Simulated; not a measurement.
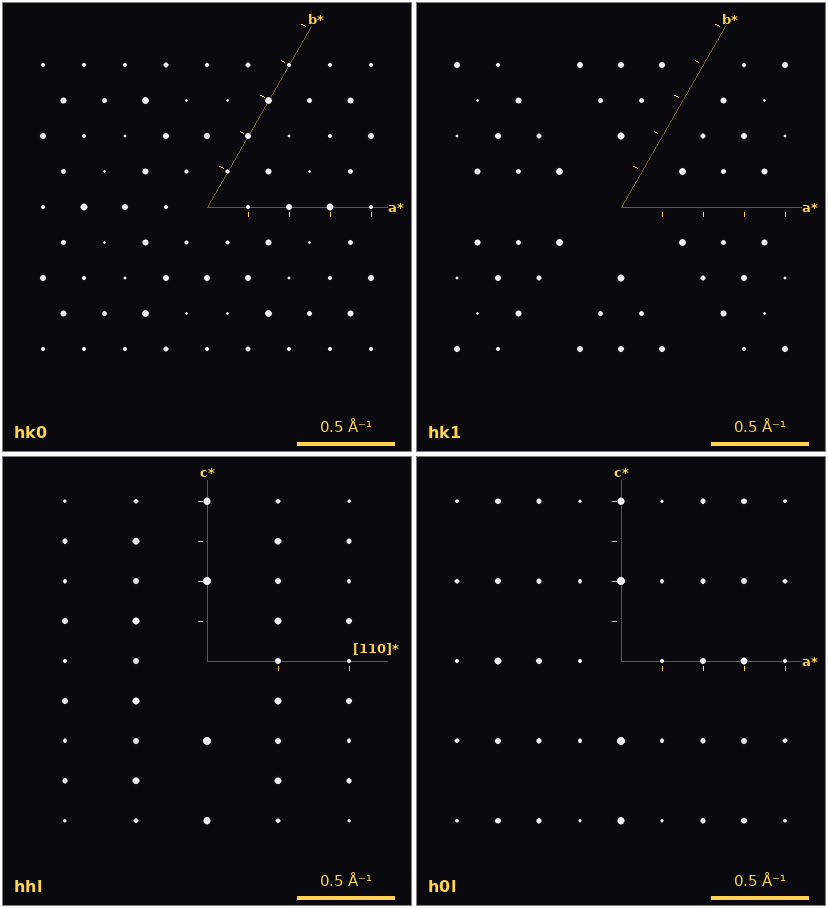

Simulated precession-type sections (X-rays; kinematic intensities, B = 0.5 Å²). The ticks mark integer indices of the conventional cell.

Read the reciprocal cell and give the direct cell.

a* = 0.212, b* = 0.212, c* = 0.206 Å⁻¹, γ* = 60°; the cell is hexagonal with a = 5.45 Å, c = 4.85 Å (hexagonal axes).

List the systematic absences.

Reflections are present only under these conditions. hkl: no condition; hk0: no condition; h0l: l = 2n; hhl: no condition; 00l: l = 2n. The lattice is primitive (P).

Which space groups fit?

The intensities have Laue symmetry 6/mmm (the hk0 layer shows 6mm, hk1 shows 6mm). With these conditions the candidates are P6_3cm (No. 185), P-6c2 (No. 188), P6_3/mcm (No. 193). Diffraction geometry alone does not choose among them; the structure has P6_3/mcm. The compound is PW3. Structure: the geometry relaxed with the program, DFT PBE, scalar-relativistic, plane waves, PAW; the starting structure was generated, so it need not be a known form of this composition.

Time and hardware: the PBE cell relaxation behind this (8 atoms in its input) took 82 s (wall time) on one thread (processor not recorded). The program was a development build.
